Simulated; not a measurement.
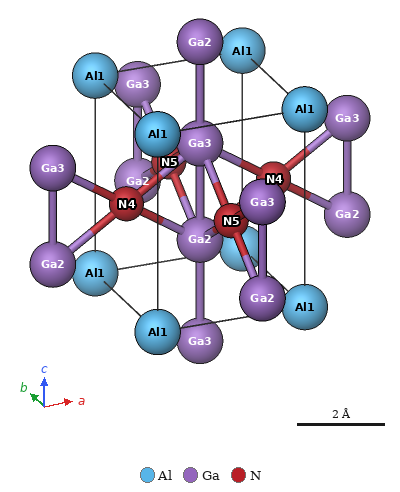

Figure 1. The structure (ball-and-stick view of the cell of the calculation, seen at an oblique angle; bonded neighbours outside the cell are drawn too; atoms are numbered from 1 in the order of the input). An atom can appear more than once, as a periodic image.

Band-structure calculation of AlGa$_{2}$N$_{2}$

- system: AlGa$_{2}$N$_{2}$ (P4/mmm, 5 atoms in the cell)
- method: DFT PBE, scalar-relativistic, plane waves, PAW, no spin polarisation

The structure was made by a generator, so it may or may not be a known phase. Figures and captions count atoms from 1; the log counts them from 0 in places.

What the program printed
```
scf.n_extra_bands = 12 over 20 filled bands (N_el = 39.0): the run solves 32 bands
Engine: dft, x86_64-unknown-linux-gnu
Pseudopotentials: kind: paw
Pseudopotential: Al, paw, valence charge 3, recommended cutoff 420 eV (normal), Al.paw
Pseudopotential: Ga, paw, valence charge 13, recommended cutoff 420 eV (normal), Ga.paw
Pseudopotential: N, paw, valence charge 5, recommended cutoff 420 eV (normal), N.paw
Functional definition: PBE
  parameter kappa = 0.804
  parameter beta = 0.06672455060314922
  exchange = pbe_x(kappa = kappa, mu = beta*pi^2/3)
  correlation = pbe_c(beta = beta)
Crystal: 5 atoms, lattice volume = 67.195 Å³
Basis set: ecut = 420 eV, 1329 PW (Γ), exchange–correlation on 50×50×72 points (8 copies of the dense FFT grid, shifted against one another)
Bands: 32, of which v1, the nominal top of the filled ones, is band 20 counted from 1 (19 counted from 0)
Symmetry: 16 space group operations
Space group: P4/mmm (ITA 123), of the structure as read, at distance tolerance 4.1e-5 Å
k-points: 105 of 800
Non-local potential: Al, projectors of the file, l = 0: 2, l = 1: 2, l = 2: 1
Non-local potential: Ga, projectors of the file, l = 0: 2, l = 1: 2, l = 2: 3, l = 3: 1
Non-local potential: N, projectors of the file, l = 0: 2, l = 1: 2, l = 2: 1
PAW form: soft (Blöchl's): semilocal exchange-correlation on the pseudo side does not see the compensation charge
PAW one-centre angular grid: Al, 110 points (default); XC on 64 Gauss nodes
PAW one-centre angular grid: Ga, 590 points (default); XC on 64 Gauss nodes
PAW one-centre angular grid: N, 110 points (default); XC on 64 Gauss nodes
Initial density: superposition of atomic densities (neutral atoms: chi_scale 0, normalization atom), corrected by the library's trained network
Initial wavefunctions: pseudopotential atomic-orbital guess
Functional: x = pbe(κ = 0.804, μ = 0.2195149727645171), c = pbe(β = 0.06672455060314922)
SCF iter   1: F=—  HF=-8866.042371 eV  |F-HF|=—  |Δ(HF+E_count)|=         —  Δρ=9.06e-3  dr2=1.15e-1  ethr=1.77e-3  ⟨swp⟩=5.3  Hψ=13978  notcnv=0  defer=89
preconditioner: auto → Kerker (q_TF=auto, 2.492 Å⁻¹)  [metal: Δε(μ)=0.003 eV  Ē_g=17.304 eV  σ=0.100 eV  W_gap=0.02  n_scr=18 (ndim 8)  ℏωp=28.3 eV  f_vac=0.000  D(μ)=2.58/eV (n_scr^D=20)]
SCF iter   2: F=—  HF=-8866.031621 eV  |F-HF|=—  |Δ(HF+E_count)|=   1.08e-2  Δρ=4.69e-3  dr2=4.02e-2  ethr=2.95e-4  ⟨swp⟩=1.0  Hψ=4200  notcnv=0  defer=138
SCF iter   3: F=—  HF=-8866.025561 eV  |F-HF|=—  |Δ(HF+E_count)|=   6.06e-3  Δρ=8.24e-4  dr2=9.46e-4  ethr=1.03e-4  ⟨swp⟩=1.3  Hψ=2802  notcnv=0  defer=138
SCF iter   4: F=—  HF=-8866.025438 eV  |F-HF|=—  |Δ(HF+E_count)|=   1.23e-4  Δρ=5.51e-4  dr2=1.64e-4  ethr=2.43e-6  ⟨swp⟩=2.0  Hψ=4769  notcnv=0  defer=138
SCF iter   5: F=—  HF=-8866.025295 eV  |F-HF|=—  |Δ(HF+E_count)|=   1.44e-4  Δρ=1.88e-4  dr2=3.01e-5  ethr=4.20e-7  ⟨swp⟩=2.0  Hψ=4618  notcnv=0  defer=138
SCF iter   6: F=—  HF=-8866.025343 eV  |F-HF|=—  |Δ(HF+E_count)|=   4.84e-5  Δρ=5.38e-5  dr2=2.77e-6  ethr=7.72e-8  ⟨swp⟩=3.0  Hψ=4962  notcnv=0  defer=138
SCF iter   7: F=—  HF=-8866.025344 eV  |F-HF|=—  |Δ(HF+E_count)|=   1.08e-6  Δρ=1.55e-5  dr2=2.76e-7  ethr=7.10e-9  ⟨swp⟩=2.2  Hψ=3679  notcnv=0  defer=138
SCF iter   8: F=-8866.025344 eV  HF=-8866.025344 eV  |F-HF|=7.18e-9  |Δ(HF+E_count)|=   7.83e-8  Δρ=3.74e-6  dr2=1.51e-8  ethr=2.56e-10  ⟨swp⟩=12.8  Hψ=22240  notcnv=0
SCF 1 converged in 8 iterations: F = -8866.025344 eV  dr2 = 1.51e-8
  greatest PAW one-centre occupation: 0.996 electrons in one spin orbital (limit 2), on the Ga atom at site 2 (counted from 0), in its partial waves of l = 2
NSCF: frozen V_eff on 129 k-points
NSCF: frozen V_eff on 168 k-points
SCF converged after 8 iterations
Free energy (F): -8866.025344 eV
Harris-Foulkes:  -8866.025344 eV  (|F-HF|=7.18e-9)
Internal energy: -8866.013986 eV  (E = F + TS)
E sigma→0 (E₀):  -8866.019665 eV
Entropy (-TS):   -0.011358 eV (-2.272 meV/atom)
Fermi energy:    9.292150 eV
--- Per-component energies (eV) ---
  E_band       = -58.844905
  E_kinetic    = 500.126371
  E_local      = -4600.418760  (includes V_loc(G=0)·N_el)
  E_nonlocal   = 958.744212
  E_hartree    = 2122.045697
  E_xc         = -293.085682
  E_vxc        = -291.266731  (∫ρ·V_xc dr)
  E_paw        = -4702.007978  (= ΣΔE_a)
  E_vpaw       = -870.126653  (= ΣTr[D̂ρ^β])
  E_aug_tail   = 0.000011  (compensation charges beyond the density's cutoff)
  E_ewald      = -2851.417858
  E_smearing   = -0.011358  (= −TS)
  E_closure    = 0.000000  (closes the sum)
  Σ components = -8866.025344   (vs F -8866.025344, Δ=0.00e0)
--- Forces (eV/Å), atoms counted from 1 ---
  atom   1  Al    -0.00000000     0.00000000     0.00000000
  atom   2  Ga     0.00000000     0.00000000    -0.00000376
  atom   3  Ga     0.00000000     0.00000000     0.00000376
  atom   4  N      0.00000000    -0.00000000     0.00000000
  atom   5  N      0.00000000    -0.00000000     0.00000000
  max |Σ_I F_I| component: 8.28e-30 eV/Å
--- Stress (GPa, compression-positive) ---
        0.003534       0.000000       0.000000
        0.000000       0.003534       0.000000
        0.000000       0.000000       0.000824
  P = ⅓ Tr σ = 0.0026 GPa (0.026 kbar)
--- Band table (eV; the first three rows and the last of 105) ---
  k-point 0: bands = ["-7.0308", "-6.3648", "-6.2898", "-6.2034", "-6.2034", "-5.9297", "-5.8935", "-5.8361", "-5.7448", "-5.7448", "-5.6635", "-2.3399", "0.9401", "2.4595", "4.4795", "4.4795", "7.9624", "9.1495", "9.4535", "9.4535", "11.5591", "11.5591", "12.1109", "12.5983", "13.8321", "14.2235", "14.2235", "15.8457", "18.2219", "20.0487", "20.8708", "20.8708"]
  k-point 1: bands = ["-7.0025", "-6.3436", "-6.2853", "-6.1889", "-6.1889", "-5.9341", "-5.8913", "-5.8382", "-5.7616", "-5.7616", "-5.6900", "-2.3393", "0.4049", "3.1780", "4.5170", "4.5170", "7.9199", "9.1833", "9.4569", "9.4569", "11.1934", "11.1934", "11.5390", "12.6590", "13.9821", "14.7421", "14.7421", "15.9140", "18.6958", "20.1022", "20.7112", "20.7112"]
  k-point 2: bands = ["-6.9323", "-6.2806", "-6.2740", "-6.1484", "-6.1484", "-5.9450", "-5.8853", "-5.8442", "-5.8078", "-5.8078", "-5.7661", "-2.3381", "-0.3247", "4.4584", "4.6116", "4.6116", "7.8220", "9.1795", "9.4647", "9.4647", "10.5572", "10.5572", "10.7022", "12.1798", "14.3629", "15.8235", "15.8235", "16.4030", "19.6470", "20.2465", "20.3128", "20.3128"]
  k-point 104: bands = ["-6.4765", "-6.4765", "-6.0951", "-5.9373", "-5.9373", "-5.9343", "-5.9304", "-5.9085", "-5.8915", "-5.8411", "-3.8888", "-3.8888", "-0.1168", "3.2231", "4.0916", "4.0916", "4.6715", "6.3106", "9.4792", "10.2275", "10.2275", "10.6461", "13.0096", "13.4539", "13.4539", "13.7974", "15.7286", "19.1577", "20.0190", "23.0471", "23.0471", "23.2622"]
--- Löwdin populations: 5 sites ---
  site symbol       q [e]
     0     Al      2.4343
     1     Ga     12.6833
     2     Ga     12.6833
     3      N      5.5182
     4      N      5.5182
  spilling = 0.004171 (of n_electrons = 39.000000)
--- Bader charges: 5 sites ---
  site symbol  charge [e]  shift [e]
     0     Al      0.6852     0.0000
     1     Ga      0.7333     0.0017
     2     Ga      0.7332     0.0017
     3      N     -1.0758     0.0017
     4      N     -1.0758     0.0017
  estimated error of the sums over rays = 3.9e-4 e
```

File bader_charges.tsv
```
# site	symbol	x_ang	y_ang	z_ang	partial_charge_e	electrons	volume_ang3	relative_density_drop	shared_charge_e	partial_wave_shift_e
# quadrature_error_electrons = 3.9e-4
0	Al	0.0000	0.0000	0.0000	0.68516	12.31484	16.09	-	0.68516	0.00000
1	Ga	1.8399	1.8399	1.2722	0.73333	30.26667	12.80	-	0.73333	0.00175
2	Ga	1.8399	1.8399	3.6903	0.73321	30.26679	12.80	-	0.73321	0.00175
3	N	0.0000	1.8399	2.4812	-1.07585	8.07585	12.75	-	-1.07585	0.00175
4	N	1.8399	0.0000	2.4812	-1.07585	8.07585	12.75	-	-1.07585	0.00175
```

File populations.tsv
```
# site	symbol	l	j	q
# orbitals = lowdin
# n_electrons = 39.000000
# spilling = 0.004171
0	Al	0_3S	-	1.196230
0	Al	1_3P	-	1.238107
1	Ga	0_4S	-	0.948530
1	Ga	1_4P	-	1.754940
1	Ga	2_3D	-	9.979858
2	Ga	0_4S	-	0.948530
2	Ga	1_4P	-	1.754940
2	Ga	2_3D	-	9.979858
3	N	0_2S	-	1.701811
3	N	1_2P	-	3.816349
4	N	0_2S	-	1.701811
4	N	1_2P	-	3.816349
```

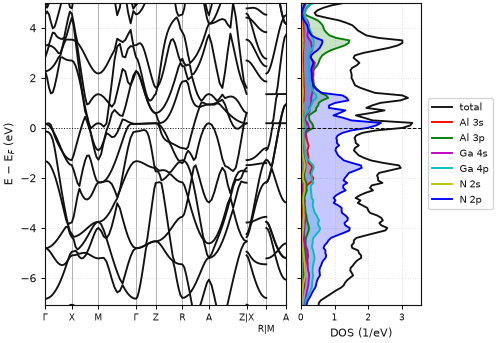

Figure 2. Band structure along Γ–X–M–Γ–Z–R–A–Z|X–R|M–A and density of states (projected on Löwdin-orthogonalised atomic shells), with energies from the Fermi level. Bands cross the Fermi level: a metal at this level of theory.

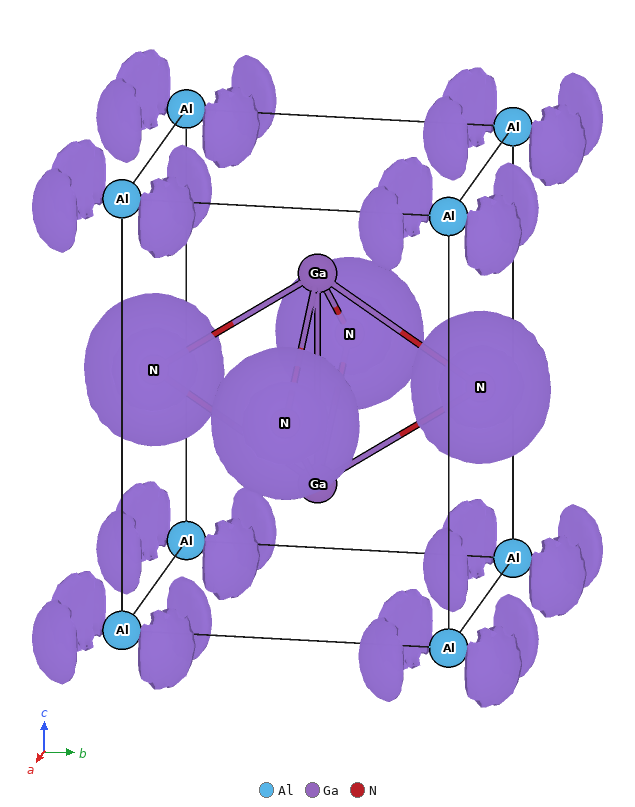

Figure 3. Isosurface of the ELF at 0.75 (purple), seen slightly off an axis. Core shells and regions of very low density are left out. Sticks mark near contacts. The outline is the cell set on symmetry axes. Along the contacts the grid gives the following. Ga–N (2.20 Å): the ELF is about 0.30 at the midpoint (a polar contact without a shared pair, in a metal). Ga–Ga (2.42 Å): the ELF is about 0.20 at the midpoint (no localised pair between them). The plotted fields are those of the smooth pseudo-waves, so they aren't physical inside the PAW spheres.

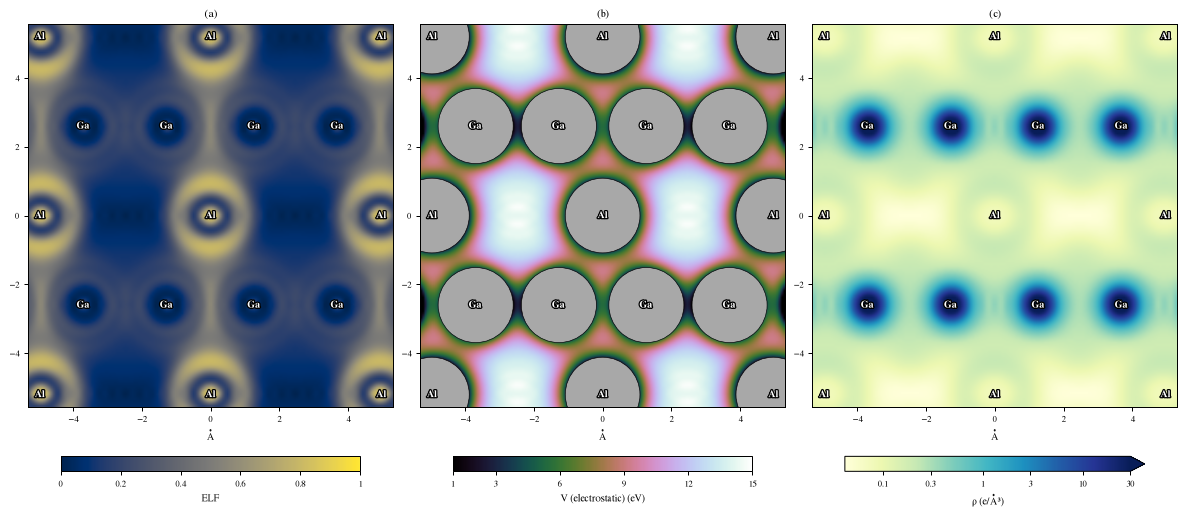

Figure 4. (a) ELF; (b) electrostatic potential (local pseudopotential plus Hartree) felt by an electron; (c) valence charge density (pseudo) on the (110) plane of the conventional cell. Grey discs, where drawn, cover atomic cores. Ga–Ga (2.42 Å): ρ at the midpoint is about 0.3 e/Å³; the ELF is about 0.20 at the midpoint; no localised pair between them. Al–Ga (2.90 Å): ρ at the midpoint is about 0.18 e/Å³; the ELF is about 0.45 at the midpoint (no shared electron pair). Ga–Ga (2.54 Å): ρ at the midpoint is about 0.41 e/Å³, with its minimum of 0.33 e/Å³ about 1.5 Å from Ga; the ELF is about 0.55 at the midpoint (no localised pair between them). Away from the nuclei the density in this plane falls to 0.04 e/Å³ at its lowest. Outside the cores the potential energy rises away from the atoms and is highest about 1.7 Å from the nearest atoms; outside the discs it spans about 13 eV, and its zero is arbitrary.

The run was set up as follows.

Input
```yaml
crystal:
  lattice:
    - [3.6797506684, 0.0, 0.0]
    - [0.0, 3.6797506684, 0.0]
    - [0.0, 0.0, 4.9624935041]
  atoms:
    - { symbol: Al, position: [0.0, 0.0, 0.0] }
    - { symbol: Ga, position: [0.5, 0.5, 0.2563690577] }
    - { symbol: Ga, position: [0.5, 0.5, 0.7436309423] }
    - { symbol: "N", position: [0.0, 0.5, 0.5] }
    - { symbol: "N", position: [0.5, 0.0, 0.5] }
basis:
  ecutwfc: 420
kpoints:
  mp_grid: { grid: [10, 10, 8] }
  band_path:
    path:
      - [[0.0, 0.0, 0.0], [0.0, 0.5, 0.0], [0.5, 0.5, 0.0], [0.0, 0.0, 0.0], [0.0, 0.0, 0.5], [0.0, 0.5, 0.5], [0.5, 0.5, 0.5], [0.0, 0.0, 0.5]]
      - [[0.0, 0.5, 0.0], [0.0, 0.5, 0.5]]
      - [[0.5, 0.5, 0.0], [0.5, 0.5, 0.5]]
    npoints: 14
hamiltonian:
  xc: pbe
scf:
  occupations: { method: gaussian, width: 0.1 }
  n_extra_bands: 12
output:
  forces: true
  stress: true
  eigenvalues: true
  populations: true
  dos: { projected: true, de: 0.02, nscf_kmesh: { grid: [12, 12, 10] } }
  bader: true
  write_density: true
  write_potential: true
  elf: true
  volumetric_format: npy
```

Run as:
```bash
dft run input.yaml --threads 1 --pin off --max-ram 2560MiB --backend cpu --events-out ev --progress --plain --runs-dir out
```

Results in brief

| quantity | value |
| --- | --- |
| outcome | converged |
| space group (tolerance 0.01 Å) | P4/mmm (123) |
| electrons treated | 39 |
| free energy | −8866.0253 eV |
| Fermi energy | 9.292 eV |
| gap on the k-point mesh | none (metallic) |
| pressure | 0.00 GPa |
| largest force (length of the vector) | under 0.001 eV/Å |
| hardware | 1 thread of Intel Xeon @ 2.50GHz (Skylake/Cascade Lake), 189 GiB of memory available, shared host |
| wall time | 2.3 min |
| peak memory | 0.52 GiB |

The cell holds an odd number of electrons but the run has no spin polarisation.
